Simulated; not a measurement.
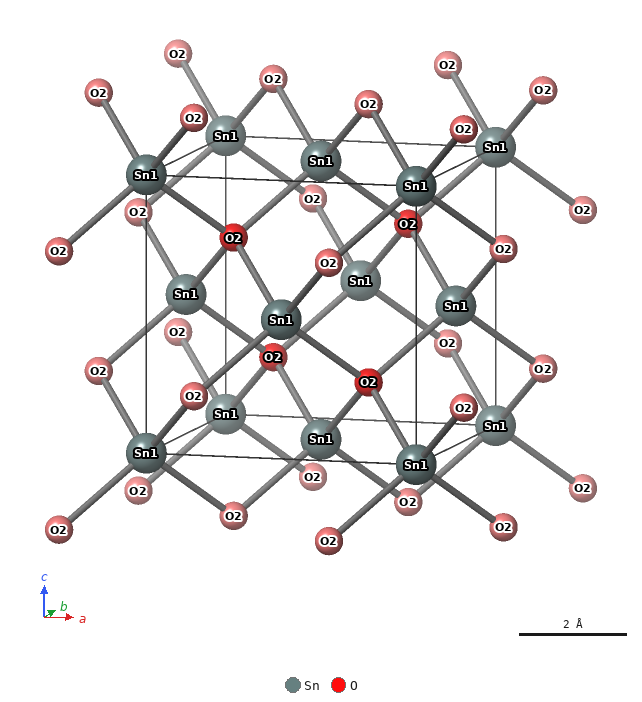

Fig. 1: The structure as given in the input (ball-and-stick view of the cell 4 times as large as that of the calculation, set on its symmetry axes, seen slightly off an axis; neighbours outside the cell are drawn fainter; atoms are numbered from 1 in the order of the input). An atom can appear more than once, as a periodic image. Near neighbours in the periodic cell (some may lie outside the picture): Sn has 4 O at 2.28 Å; O has 4 Sn at 2.28 Å.

## SnO: a changed input and its effect

System: SnO (F-43m, 2 atoms in the cell).
Method of run 1: DFT LDA, scalar-relativistic, plane waves, PAW, no spin polarisation.

Text and figures count atoms from 1; the logs count them from 0 in places.

## Input, run 1
```yaml
crystal:
  lattice:
    - [0.0, 2.6374170784, 2.6374170784]
    - [2.6374170784, 0.0, 2.6374170784]
    - [2.6374170784, 2.6374170784, 0.0]
  atoms:
    - { symbol: Sn, position: [0.0, 0.0, 0.0] }
    - { symbol: O, position: [0.25, 0.25, 0.25] }
basis:
  ecutwfc: 420
kpoints:
  mp_grid: { grid: [6, 6, 6] }
hamiltonian:
  xc: lda
scf:
  occupations: { method: gaussian, width: 0.05 }
output:
  forces: true
  stress: true
  eigenvalues: true
```

Command:
```bash
dft run input.yaml --threads 4 --pin off --max-ram 12288MiB --backend cpu --events-out ev --progress --plain --runs-dir out
```

Hardware: 4 threads of Intel Xeon @ 2.70GHz, 189 GiB of memory available, shared host.

## Output, shortened to warnings, some set-up lines, iterations and results (run 1)
```
Basis set: ecut = 420 eV, 725 PW (Γ)
Symmetry: 24 space group operations
k-points: 16 of 216 (time reversal used)
Initial density: superposition of atomic densities (neutral atoms: chi_scale 0, normalization atom), corrected by the library's trained network
[...]
SCF iter   1: F=—  HF=-6433.871641 eV  |F-HF|=—  |Δ(HF+E_count)|=         —  Δρ=2.19e-2  dr2=1.90e-1  ethr=1.77e-3  ⟨swp⟩=5.6  Hψ=1246  notcnv=0
SCF iter   2: F=—  HF=-6433.839305 eV  |F-HF|=—  |Δ(HF+E_count)|=   3.23e-2  Δρ=4.80e-3  dr2=1.29e-2  ethr=9.48e-4  ⟨swp⟩=2.9  Hψ=503  notcnv=0
SCF iter   3: F=—  HF=-6433.833487 eV  |F-HF|=—  |Δ(HF+E_count)|=   5.82e-3  Δρ=4.25e-3  dr2=3.92e-3  ethr=6.46e-5  ⟨swp⟩=2.1  Hψ=450  notcnv=0
SCF iter   4: F=—  HF=-6433.832240 eV  |F-HF|=—  |Δ(HF+E_count)|=   1.25e-3  Δρ=9.25e-4  dr2=4.38e-4  ethr=1.96e-5  ⟨swp⟩=2.0  Hψ=443  notcnv=0
SCF iter   5: F=—  HF=-6433.832053 eV  |F-HF|=—  |Δ(HF+E_count)|=   1.87e-4  Δρ=7.69e-5  dr2=1.25e-6  ethr=2.19e-6  ⟨swp⟩=2.0  Hψ=385  notcnv=0
SCF iter   6: F=—  HF=-6433.832050 eV  |F-HF|=—  |Δ(HF+E_count)|=   2.83e-6  Δρ=1.14e-5  dr2=2.12e-8  ethr=5.00e-10  ⟨swp⟩=7.0  Hψ=1123  notcnv=0
SCF iter   7: F=-6433.832050 eV  HF=-6433.832050 eV  |F-HF|=5.46e-12  |Δ(HF+E_count)|=   1.11e-8  Δρ=6.88e-7  dr2=9.00e-11  ethr=1.06e-10  ⟨swp⟩=2.2  Hψ=708  notcnv=0
SCF 1 converged in 7 iterations: F = -6433.832050 eV  dr2 = 9.00e-11
SCF converged after 7 iterations
Free energy (F): -6433.832050 eV
Harris-Foulkes:  -6433.832050 eV  (|F-HF|=5.46e-12)
Internal energy: -6433.830802 eV  (E = F + TS)
E sigma→0 (E₀):  -6433.831426 eV
Entropy (-TS):   -0.001248 eV (-0.624 meV/atom)
Fermi energy:    9.540895 eV
--- Per-component energies (eV) ---
  E_band       = -105.666446
  E_kinetic    = 361.117861
  E_local      = -1271.718326  (includes V_loc(G=0)·N_el)
  E_nonlocal   = 21.682681
  E_hartree    = 681.553078
  E_xc         = -452.304755
  E_vxc        = -192.595018  (∫ρ·V_xc dr)
  E_paw        = -4138.925476  (= ΣΔE_a)
  E_vpaw       = -387.261857  (= ΣTr[D̂ρ^β])
  E_aug_tail   = 0.002354  (compensation charges beyond the density's cutoff)
  E_ewald      = -1635.760039
  E_core_change = 0.521820  (= ΣΔE_core)
  E_smearing   = -0.001248  (= −TS)
  E_closure    = 0.000000  (closes the sum)
  Σ components = -6433.832050   (vs F -6433.832050, Δ=0.00e0)
--- Forces (eV/Å), atoms counted from 1 ---
  atom   1  Sn    -0.00000000     0.00000000    -0.00000000
  atom   2  O      0.00000000    -0.00000000     0.00000000
  max |Σ_I F_I| component: 1.48e-16 eV/Å
--- Stress (GPa, compression-positive) ---
        2.691815       0.000000      -0.000000
        0.000000       2.691815       0.000000
        0.000000       0.000000       2.691815
  P = ⅓ Tr σ = 2.6918 GPa (26.918 kbar)
```

For run 2 the input was changed thus:
```diff
-    - [0.0, 2.6374170784, 2.6374170784]
-    - [2.6374170784, 0.0, 2.6374170784]
-    - [2.6374170784, 2.6374170784, 0.0]
+    - [0.0, 2.5772916017, 2.5772916017]
+    - [2.5772916017, 0.0, 2.5772916017]
+    - [2.5772916017, 2.5772916017, 0.0]
```

How does run 2 compare with run 1?

With the same functional and potentials, run 2 lies 44.2 meV per atom higher. The pressure goes from 2.69 to 8.60 GPa. The volume per atom goes from 18.35 to 17.12 Å³. The cell is scaled evenly with the atoms at fixed fractional positions, so −ΔP/Δ ln V estimates the bulk modulus midway between the two volumes: about 85 GPa. The number of SCF iterations is the same. The plane waves at Γ go from 725 to 645.

## Output, shortened to warnings, some set-up lines, iterations and results (run 2)
```
Basis set: ecut = 420 eV, 645 PW (Γ)
Symmetry: 24 space group operations
k-points: 16 of 216 (time reversal used)
Initial density: superposition of atomic densities (neutral atoms: chi_scale 0, normalization atom), corrected by the library's trained network
[...]
SCF iter   1: F=—  HF=-6433.793551 eV  |F-HF|=—  |Δ(HF+E_count)|=         —  Δρ=2.52e-2  dr2=2.40e-1  ethr=1.77e-3  ⟨swp⟩=5.6  Hψ=1270  notcnv=0
SCF iter   2: F=—  HF=-6433.747776 eV  |F-HF|=—  |Δ(HF+E_count)|=   4.58e-2  Δρ=6.82e-3  dr2=9.84e-3  ethr=1.20e-3  ⟨swp⟩=2.5  Hψ=459  notcnv=0
SCF iter   3: F=—  HF=-6433.743962 eV  |F-HF|=—  |Δ(HF+E_count)|=   3.81e-3  Δρ=1.75e-3  dr2=1.21e-3  ethr=4.92e-5  ⟨swp⟩=2.0  Hψ=446  notcnv=0
SCF iter   4: F=—  HF=-6433.743615 eV  |F-HF|=—  |Δ(HF+E_count)|=   3.47e-4  Δρ=6.51e-4  dr2=1.92e-4  ethr=6.07e-6  ⟨swp⟩=1.0  Hψ=224  notcnv=0
SCF iter   5: F=—  HF=-6433.743560 eV  |F-HF|=—  |Δ(HF+E_count)|=   5.53e-5  Δρ=1.79e-4  dr2=1.44e-5  ethr=9.62e-7  ⟨swp⟩=2.5  Hψ=387  notcnv=0
SCF iter   6: F=—  HF=-6433.743559 eV  |F-HF|=—  |Δ(HF+E_count)|=   9.58e-7  Δρ=4.85e-5  dr2=1.07e-6  ethr=7.21e-8  ⟨swp⟩=1.0  Hψ=224  notcnv=0
SCF iter   7: F=-6433.743559 eV  HF=-6433.743559 eV  |F-HF|=1.17e-8  |Δ(HF+E_count)|=   8.05e-8  Δρ=9.22e-6  dr2=2.38e-8  ethr=5.00e-10  ⟨swp⟩=5.9  Hψ=979  notcnv=0
SCF 1 converged in 7 iterations: F = -6433.743559 eV  dr2 = 2.38e-8
SCF converged after 7 iterations
Free energy (F): -6433.743559 eV
Harris-Foulkes:  -6433.743559 eV  (|F-HF|=1.17e-8)
Internal energy: -6433.740584 eV  (E = F + TS)
E sigma→0 (E₀):  -6433.742072 eV
Entropy (-TS):   -0.002974 eV (-1.487 meV/atom)
Fermi energy:    10.743772 eV
--- Per-component energies (eV) ---
  E_band       = -89.374686
  E_kinetic    = 363.359966
  E_local      = -1213.297522  (includes V_loc(G=0)·N_el)
  E_nonlocal   = 21.985889
  E_hartree    = 660.447704
  E_xc         = -452.773787
  E_vxc        = -193.286160  (∫ρ·V_xc dr)
  E_paw        = -4140.066404  (= ΣΔE_a)
  E_vpaw       = -389.033279  (= ΣTr[D̂ρ^β])
  E_aug_tail   = 0.002334  (compensation charges beyond the density's cutoff)
  E_ewald      = -1673.920584
  E_core_change = 0.521820  (= ΣΔE_core)
  E_smearing   = -0.002974  (= −TS)
  E_closure    = 0.000000  (closes the sum)
  Σ components = -6433.743559   (vs F -6433.743559, Δ=0.00e0)
--- Forces (eV/Å), atoms counted from 1 ---
  atom   1  Sn    -0.00000000     0.00000000    -0.00000000
  atom   2  O      0.00000000    -0.00000000    -0.00000000
  max |Σ_I F_I| component: 1.48e-16 eV/Å
--- Stress (GPa, compression-positive) ---
        8.595868       0.000000      -0.000000
       -0.000000       8.595868       0.000000
       -0.000000       0.000000       8.595868
  P = ⅓ Tr σ = 8.5959 GPa (85.959 kbar)
```

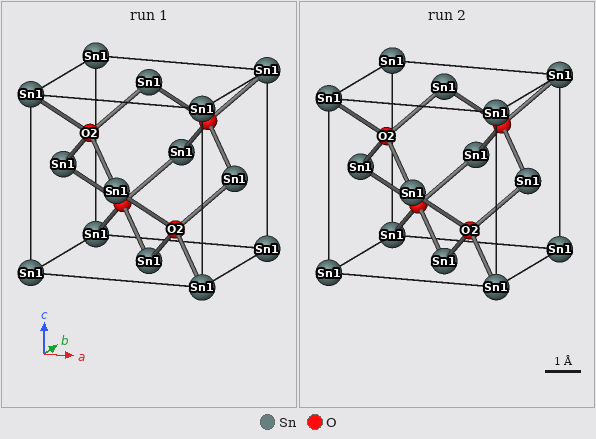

Fig. 2: The two input geometries at one scale (ball-and-stick view of the cell 4 times as large as that of the calculation, set on its symmetry axes, seen slightly off an axis). The atoms keep their places relative to the cell (all moves are under 0.005 Å). Cell: a = b = c 5.275 → 5.155 Å (−2.3 %). Volume −6.7 %. Among the contacts that change: Sn1–O2 2.284 → 2.232 Å.

## The two runs side by side

```csv
quantity,run 1,run 2
outcome,converged,converged
free energy per atom (eV),−3216.9160,−3216.8718
"energy per atom, smearing taken to zero (eV)",−3216.9157,−3216.8710
gap on the mesh (eV),0.00,0.00
pressure (GPa),2.69,8.60
volume per atom (Å³),18.35,17.12
largest force (eV/Å),0.000,0.000
SCF iterations,7,7
irreducible k-points,16,16
plane waves at Γ,725,645
wall time (shared host),0.66 s,0.63 s
```

For run 2: The cell is under a pressure of 8.6 GPa at this level, so it is not at its volume of zero pressure.
